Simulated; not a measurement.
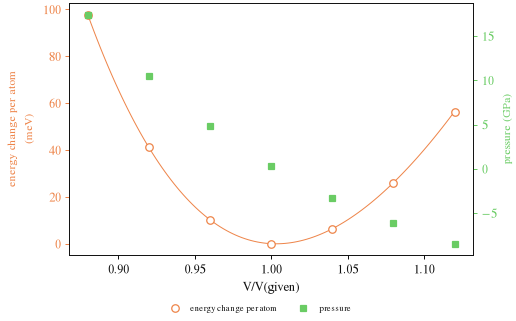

The figure shows the energy change per atom and pressure against V/V(given) for Si, space group Pm-3m (No. 221).

Starting cell:
```cif
data_structure
_symmetry_space_group_name_H-M 'P 1'
_symmetry_Int_Tables_number 1
_cell_length_a 2.5388
_cell_length_b 2.5388
_cell_length_c 2.5388
_cell_angle_alpha 90.000
_cell_angle_beta 90.000
_cell_angle_gamma 90.000
_cell_volume 16.36
loop_
_atom_site_label
_atom_site_type_symbol
_atom_site_fract_x
_atom_site_fract_y
_atom_site_fract_z
_atom_site_occupancy
Si1 Si 0.00000 0.00000 0.00000 1
```

Method: plane-wave DFT, scalar-relativistic PAW made under PBE with cores redone for the functional, no dispersion; the given relaxed cell is scaled uniformly, energy at zero smearing counts from the unscaled cell, pressure at the given Fermi-Dirac smearing is positive in compression. Level: revPBE, no spin polarisation.

- wave cutoff: 420 eV
- smearing width: 0.1 eV
- k mesh: 14×14×14

V(given) is 16.36 Å³/atom.

### Give the fitted equation-of-state parameters.

A third-order Birch–Murnaghan fit gives V0 = 16.42 Å³/atom, B0 = 99.5 GPa and B′ = 4.5.

### What does the pressure do across the range?

It falls from 17.39 GPa at V/V(given) 0.88 to −8.47 GPa at 1.12, and changes sign near 1.00.

Cost: 7 timed runs behind this (revPBE equation of state) took 0.3 to 0.41 s of wall time each (median 0.32 s), on 2 threads (processor not recorded). The program was a development build.
